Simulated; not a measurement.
## B₄CN₄O: geometry relaxation

B₄CN₄O (slab, 10 atoms in the cell), set up with DFT PBE+D3(BJ), scalar-relativistic, plane waves, PAW, PAW set soft_1.

The input holds or restrains some coordinates.

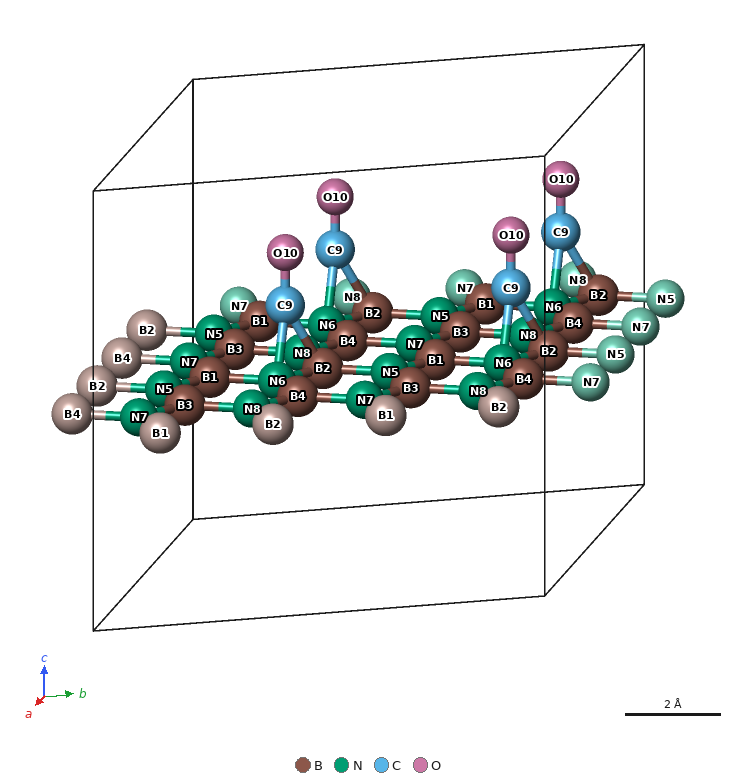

*The structure as given in the input (ball-and-stick view of the 2 × 2 repeat of the cell, with the vacuum cut short, seen slightly off an axis; neighbours outside the cell are drawn fainter; atoms are numbered from 1 in the order of the input).*

Input:
```yaml
crystal:
  lattice:
    - [5.016356561, -1.0e-10, 0.0]
    - [-2.5081782804, 4.3442922163, 0.0]
    - [0.0, 0.0, 16.65]
  atoms:
    - { symbol: B, position: [0.1666666667, 0.3333333333, 0.2402402402] }
    - { symbol: B, position: [0.1666666667, 0.8333333333, 0.2402402402] }
    - { symbol: B, position: [0.6666666667, 0.3333333333, 0.2402402402] }
    - { symbol: B, position: [0.6666666667, 0.8333333333, 0.2402402402] }
    - { symbol: "N", position: [0.3333333333, 0.1666666667, 0.2402402402] }
    - { symbol: "N", position: [0.3333333333, 0.6666666667, 0.2402402402] }
    - { symbol: "N", position: [0.8333333333, 0.1666666667, 0.2402402402] }
    - { symbol: "N", position: [0.8333333333, 0.6666666667, 0.2402402402] }
    - { symbol: C, position: [0.1666666667, 0.6666666667, 0.3267267267] }
    - { symbol: O, position: [0.1666666667, 0.6666666667, 0.3957957958] }
basis:
  ecutwfc: 420
kpoints:
  mp_grid: { grid: [6, 6, 1] }
hamiltonian:
  xc: pbe
  pseudopotentials: { kind: paw, paw: { folder: soft_1 } }
  dispersion: d3bj
scf:
  occupations: { method: gaussian, width: 0.05 }
output:
  forces: true
  eigenvalues: true
relax:
  adjacent_minimum: "off"
  f_tol: 0.025
  max_steps: 30
  constraints: [{ sites: [] }, { sites: [8, 9], fix: xy }]
efield:
  axis: 3
  dipole_correction: true
  ramp_width: 0.04
```

Run as:
```bash
dft run input.yaml --threads 1 --pin off --max-ram 3072MiB --backend cpu --events-out ev --progress --plain --runs-dir out
```

Log:
```
Error: invalid value for `relax.constraints`: `sites: []` names no atom of the resolved cell
```

Outcome:

| quantity | value |
| --- | --- |
| outcome | refused by the program |
| hardware | 1 thread of Arm Neoverse V2, 24 GiB of memory available, shared host |

What went wrong:

The program refused the input: “invalid value for `relax.constraints`: `sites: []` names no atom of the resolved cell”

Time and hardware: the PBE+D3(BJ) relaxation behind this (10 atoms in its input) lasted 0.06 s of wall time on one thread of Arm Neoverse V2. The machine was shared with other jobs. The program was a development build.
